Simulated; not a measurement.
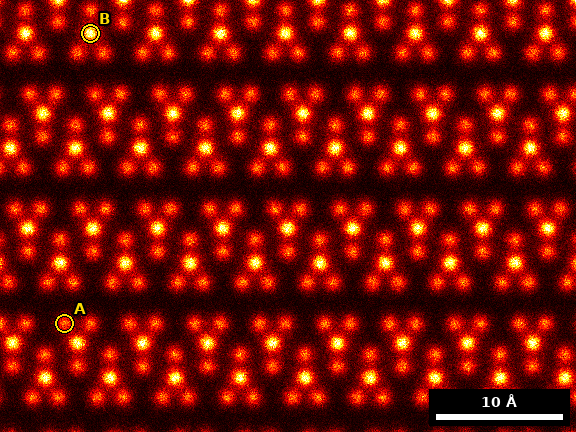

iDPC-like image of ZrS3 (P2_1/m, No. 11) along [010]. Simulated as the projected potential of neutral atoms (B = 0.5 Å²) blurred by a 0.71 Å probe, the thin-sample limit of integrated differential phase contrast. Shot noise was added. Structure used: coordinates from a relaxation with DFT, PAW plane waves, r2scan; the starting structure was generated, so it need not be a known form of this composition.

```
S Zr
1.0
     5.18984    0.00000    0.00000
     0.00000    3.65318    0.00000
    -1.20686    0.00000    9.17073
S Zr
6 2
Cartesian
  3.2897 0.9133 5.0681
  0.6933 2.7399 4.1026
  2.2519 0.9133 1.6389
  1.7311 2.7399 7.5318
  4.3177 0.9133 1.6313
  -0.3347 2.7399 7.5394
  0.6940 0.9133 5.9674
  3.2890 2.7399 3.2033
```

Name the elements in each circled column.

Answer. A: S (1 S per 3.65 Å along the beam; about 55 % of the brightest peak). B: Zr (1 Zr per 3.65 Å along the beam; the brightest kind). Brightness is counted from the darkest point of the image.

Timing: the run behind this (8 atoms in its input) took 2.1 min of wall time on 2 threads of Arm Neoverse V2, with a peak memory of 0.84 GiB. The host was shared with other jobs. The program was a development build.
